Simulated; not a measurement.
System: CrCl₃, space group Pm-3m (No. 221) (cell built by us, not taken from a database).

Structure:
```
CELL_PARAMETERS angstrom
4.80252 0.00000 0.00000
0.00000 4.80252 0.00000
0.00000 0.00000 4.80252
ATOMIC_POSITIONS crystal
Cr 0.00000 0.00000 0.00000
Cl 0.50000 0.00000 0.00000
Cl 0.00000 0.00000 0.50000
Cl 0.00000 0.50000 0.00000
```

Calculation: plane-wave density functional theory, PAW datasets, Gaussian smearing 0.05 eV: magnetic starts at the geometry given; energies counted from the first row's state on a like mesh; signs (u up, d down) over the magnetic atoms in order; propagation vectors in reciprocal vectors of the given cell. Level: PBE+U, collinear spin. Hubbard U_eff: Cr 3.7 eV.

```
            setting   value
            PAW set  soft_2
        wave cutoff  420 eV
k mesh of first row   6×6×6
```

Key: 1 = ferromagnetic (signs u); 2 = no spin polarisation; 3 = antiferromagnetic, doubled cell, propagation vector 0, 0, 1/2 (signs ud); 4 = antiferromagnetic, doubled cell, propagation vector 0, 1/2, 1/2 (signs ud); 5 = antiferromagnetic, doubled cell, propagation vector 1/2, 1/2, 1/2 (signs ud); 6 = small parallel starting moments (signs u).

Predict the energy relative to the first start of each magnetic start.

Among these starts the lowest is no. 4, at −10 meV/atom; the next, no. 5, is 3 meV/atom higher.

| magnetic start | energy relative to the first start (meV/atom) | largest moment (μB) | pressure (GPa) | gap on the k mesh (eV) |
| --- | --- | --- | --- | --- |
| no. 1 | 0 | 2.994 | 0.00 | 0.000 |
| no. 2 | 845 | 0.000 | −3.66 | 0.000 |
| no. 3 | −5 | 3.015 | −0.03 | 0.000 |
| no. 4 | −10 | 3.038 | −0.06 | 0.000 |
| no. 5 | −7 | 2.926 | −0.78 | 0.412 |
| no. 6 | 0 | 2.994 | 0.00 | 0.000 |

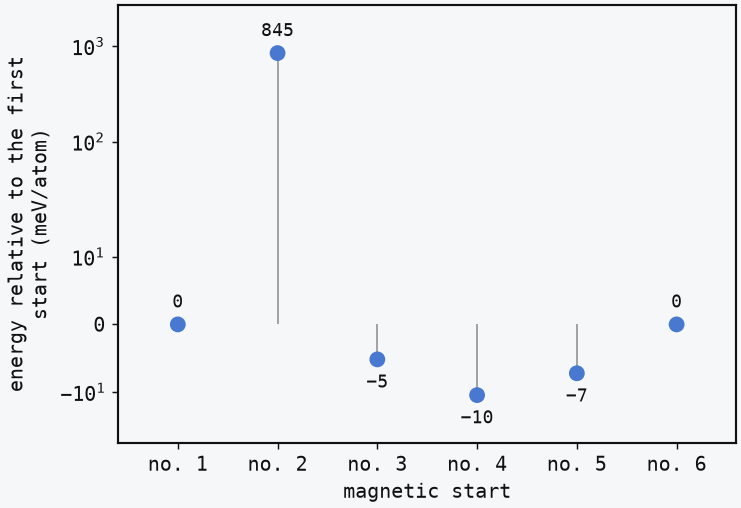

The energy axis is linear near zero and logarithmic beyond.

Cost: 6 of the runs behind this (PBE+U single point; inputs of 4 to 8 atoms) needed 3.4 to 45 s of wall time each (median 9.7 s), on 2 threads of Arm Neoverse V2. Launch command: `dft run input.yaml --threads 2 --pin off --max-ram 2662MiB --backend cpu --events-out ev --progress --plain --runs-dir out`. The hosts were shared, and the program was a development build.
